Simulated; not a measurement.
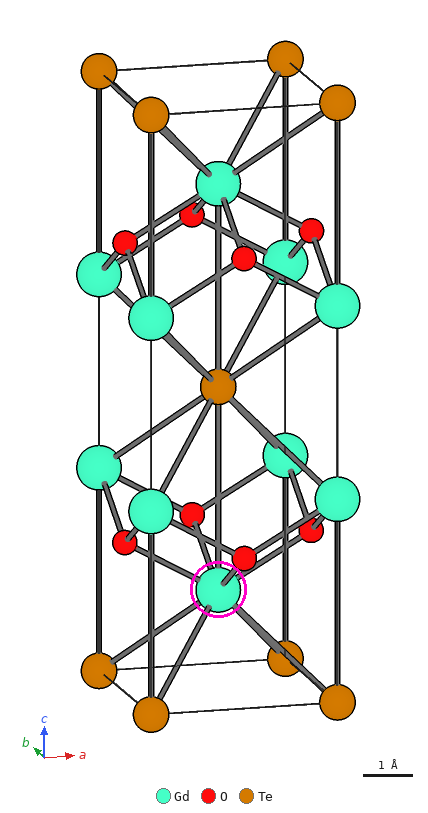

We look at a ball-and-stick model of the crystal slightly off an axis. One drawn cell (a repeat of the simulation cell) is framed, with atoms on its boundary repeated.

A stick is drawn for Gd–O up to 2.88 Å, Gd–Te up to 4.34 Å (cut-off distances).

Question: Which compound is drawn?

Answer: Gd₂TeO₂. The cell holds 4 Gd, 2 Te, 4 O, counting shared atoms by their share.

Question: What pseudo-symmetry does the cell have?

Answer: Strictly the space group is Cm (No. 8, within 0.01 Å). It is a distorted form of a body-centred tetragonal structure, space group I4/mmm (No. 139) within 0.25 Å: ThCr₂Si₂ type.

Starting structure: a structure type known for this compound. The cell was then strained or its atoms displaced on purpose. It was the input of a calculation with the program.

The PBE+U single point behind this (5 atoms in its input) took 49 s of wall time on 4 threads of Arm Neoverse V1, with a peak memory of 1.5 GiB. The host was shared with other jobs. The program was a development build.
